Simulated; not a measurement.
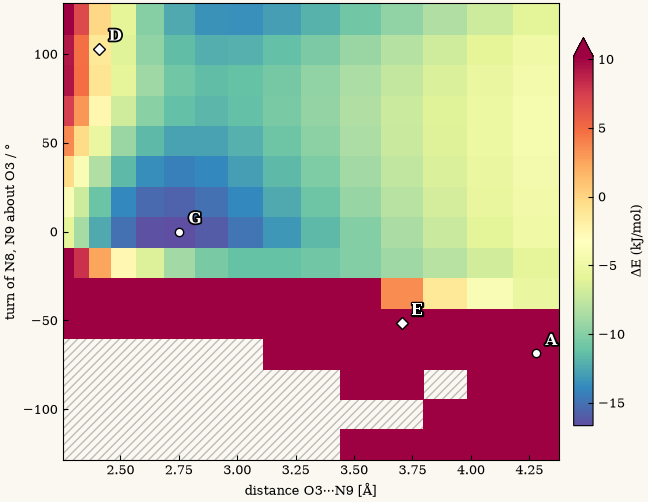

The pair C₂H₃O₂···N₂, charge −1. The turn is about an axis along (−1.00, 0.05, −0.02) in the frame of the relaxed pair, normal to the line between the partners. The first coordinate is: distance O3···N9; the second: turn of N8, N9 about O3. Grid: 15 × 15 points. At 41 points there is no value (left out of the scan, as a rule where atoms come close). All energies are given in kJ/mol relative to the ion and the molecule far apart, frozen as in the relaxed pair, each in its own basis (no counterpoise correction). Energies and slopes of some neighbouring points disagree (a jump in structure or state, or too coarse a mesh). Method: RKS PBE-D4/def2-SVPD.

Drawn: one coloured cell a grid point, one colour for all values above the top of the scale, hatched blanks where no value was computed, lettered points.

### Is A the lowest point of the computed grid?

No. A lies 99 kJ/mol above the lowest grid point, which is at distance O3···N9 = 2.750 Å, turn of N8, N9 about O3 = 0.0°.

### Rank the lettered points by energy, lowest first.

G (−17 kJ/mol), D (−1.2 kJ/mol), A (82 kJ/mol), E (110 kJ/mol).

The run behind this (9 atoms in its input) took 19 min of wall time on one thread of Arm Neoverse V2. Launch command: `dft run input.yaml --threads 1 --pin off --max-ram 2560MiB --backend cpu --events-out ev --progress --plain --runs-dir out`. The host was shared, so the time is rough. The program was a development build.
